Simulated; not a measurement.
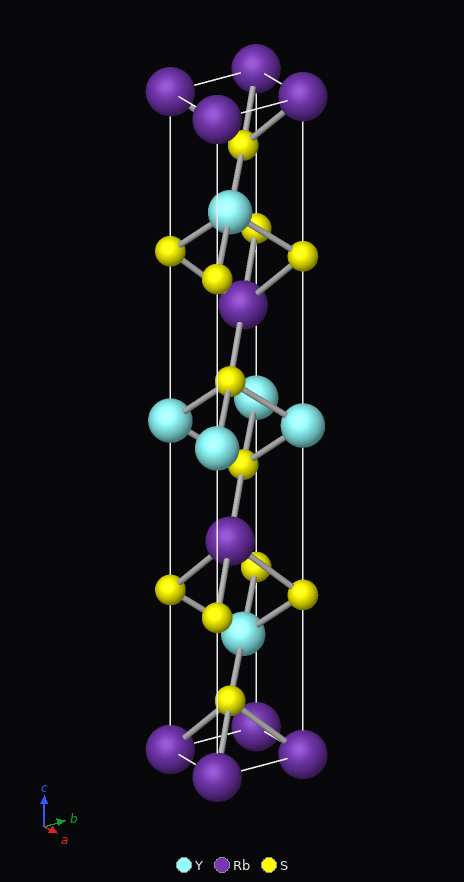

View slightly off an axis, drawn as a ball-and-stick model. Atoms at the boundary of the conventional unit cell (the box) are drawn once for each face, edge or corner they touch. Cell: a = 4.32 Å, b = 4.32 Å, c = 21.65 Å, α = 90.00°, β = 90.00°, γ = 120.00°.

Where the cell comes from: a generated cell, made by putting these elements into a known structure type (the compound may or may not exist in this form). No relaxation was applied. It was the input of a calculation with the program.

Question: Characterise what is shown.

Answer: Its composition is RbYS₂. Space group R-3m (No. 166), lattice rhombohedral (trigonal R). Its structure type: α-NaFeO₂ type. Atoms per cell: 12 (3 Rb, 3 Y, 6 S). Each Y is bonded to six S in an octahedral arrangement at about 3.0 Å. About every Rb there are six S in an octahedral arrangement at about 3.2 Å. The neighbours of S are three Y and three Rb in a distorted octahedral arrangement (about 3.0 Å to Y, 3.2 Å to Rb). With all bonds counted the structure is a three-dimensional framework. Leaving out the bonds to Rb, what remains is YS2 layers parallel to (001).

Level of theory and settings: DFT, PAW plane waves, PBE, plane waves up to 420 eV, k-points about 0.24 Å⁻¹ apart, Gaussian smearing of 0.018 eV, no spin polarisation.

Question: Metal or not?

Answer: A semiconductor at this level, with a gap of 2.14 eV on the k-mesh.

Question: List the Bader charges.

Answer: Rb +0.77 e; Y +2.00 e; S -1.38 e.

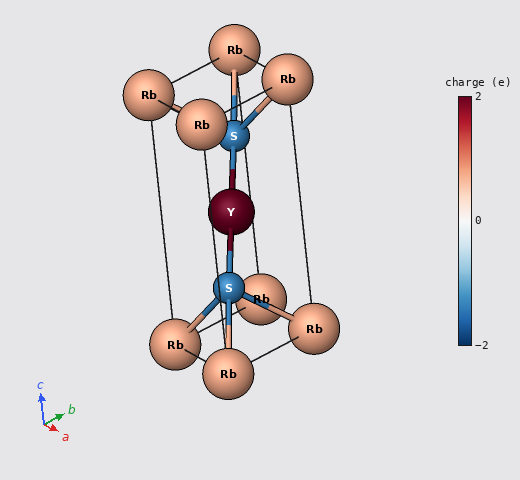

The atoms coloured by those charges. The run's cell of 4 atoms is drawn, so axes and origin can differ from the first picture.

Question: Are forces and stress small enough to call this relaxed?

Answer: No. The largest force is 1.86 eV/Å, on S. The pressure is -4.2 GPa, so the cell would contract.

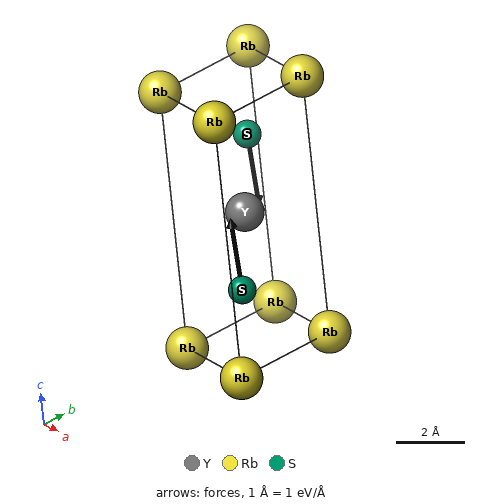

The forces as arrows. The run's cell of 4 atoms is drawn, so axes and origin can differ from the first picture.

Timing: the run behind this (4 atoms in its input) took 43 s (wall time) on one thread (processor not recorded). The program was a development build.
